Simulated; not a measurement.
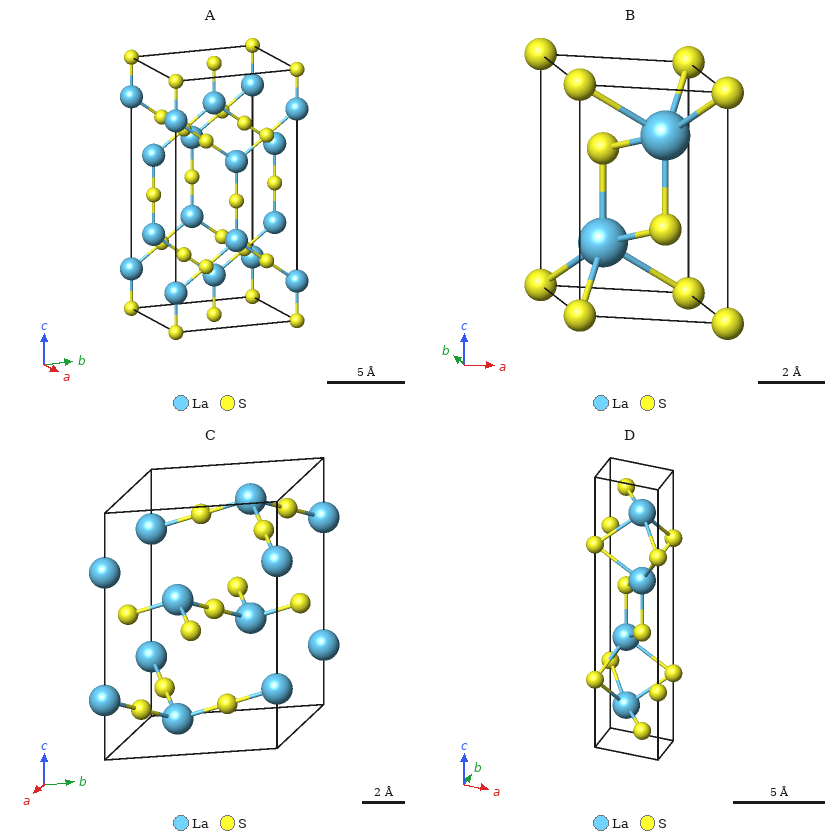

Four structures of La₂S₃, each relaxed to rest (conventional cells in solid outline, small ones repeated, each panel with its own scale). Method: DFT PBE, scalar-relativistic, plane waves, PAW, without spin polarisation.

Question: What are the structures shown?

Answer: A: 20 atoms a cell on a face-centred orthorhombic lattice, Fmmm; B: 5 atoms a cell on a primitive hexagonal lattice, P-3m1; C: 15 atoms a cell on a rhombohedral (trigonal R) lattice, R-3m; D: 10 atoms a cell on a primitive hexagonal lattice, P6_3/mmc.

Question: Which of these is lowest in energy, and how far above it do the others lie?

Answer: B, then D (+72 meV/atom), A (+807 meV/atom) and C (+818 meV/atom), energies at zero smearing.

Question: Collect the results in a table.

Answer:
| panel | structure | E − E(lowest) (meV/atom) | volume (Å³/atom) | gap (eV) |
| --- | --- | --- | --- | --- |
| B | P-3m1 | 0 | 26.9 | 2.26 |
| D | P6_3/mmc | 72 | 27.7 | 2.15 |
| A | Fmmm | 807 | 54.2 | 1.48 |
| C | R-3m | 818 | 51.9 | 2.08 |

Some of these may be structure types tried for this composition rather than known phases, and the most stable form need not be among them. Gaps are taken on the k-mesh, the band path or extra points of each run.

Run times: 4 timed runs behind this (PBE cell relaxation; inputs of 5 to 10 atoms) took 24 to 51 s of wall time each, on one thread of Arm Neoverse V2. Launch command of the longest: `dft run input.yaml --threads 1 --pin off --max-ram 2560MiB --backend cpu --events-out ev --progress --plain --runs-dir out`. The hosts were shared, and the program was a development build.
